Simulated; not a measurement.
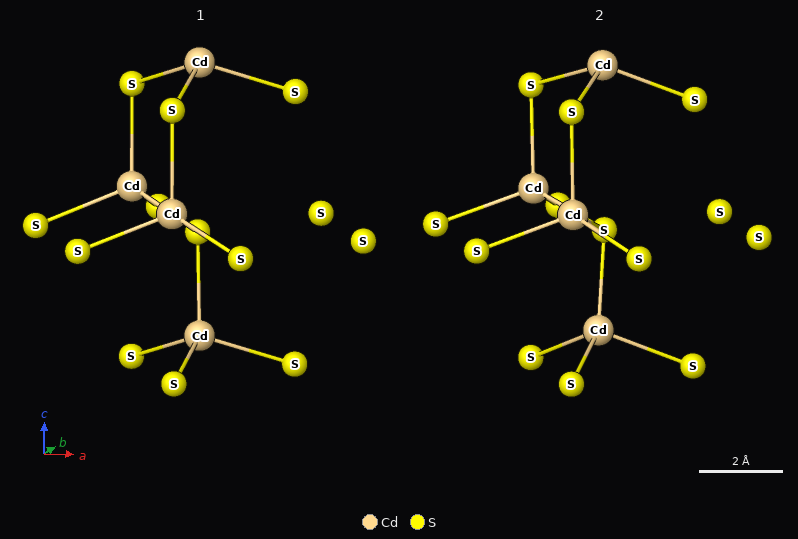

Two geometries of a defect cell of composition Cd$_{47}$S$_{48}$, drawn at one scale. One is the start of a relaxation, the other its converged end. Style: ball-and-stick. Shown: the atoms within 4.2 Å of the atom that moves most (axes of the cell of the calculation (origin shifted)), slightly off an axis.

All numbers below come from DFT, PBEsol, PAW, plane waves. Settings: plane-wave cutoff 420 eV; k-point mesh 1 × 1 × 1; mesh shifted by (0.25, 0.25, 0.25); collinear spin; atoms relaxed in a fixed cell; force threshold 0.03 eV/Å; at most 80 steps.

Which geometry has the lower energy?

Structure 2 is the relaxed one. The largest move is that of an S atom, 0.20 Å along [3 2 1]. By element the largest moves are S 0.20 Å, Cd 0.14 Å. The cell stays as it was. Among the contacts that change: Cd–S 2.554 → 2.469 Å, Cd–S 2.491 → 2.551 Å, Cd–S 2.534 → 2.482 Å, Cd–S 2.507 → 2.547 Å. Among the angles between lasting bonds that change: S–Cd–S 108.2° → 115.0°, S–Cd–S 108.7° → 115.4°, S–Cd–S 107.8° → 113.4°. Over 3 geometry steps the energy falls by 0.542 eV per cell of the calculation. The largest force component goes from 0.52 to 0.018 eV/Å.

Run time: the PBEsol relaxation behind this (95 atoms in its input) took 8.9 s (wall time) on one NVIDIA GB200 GPU, with 8 threads of Arm Neoverse V2. Launch command: `dft run in.yaml --threads 8 --pin off --max-ram 118750MiB --runs-dir r --events-out ev --progress --plain --backend cuda --devices 0, --max-vram 170GiB`. The host was shared, and the program was a development build.
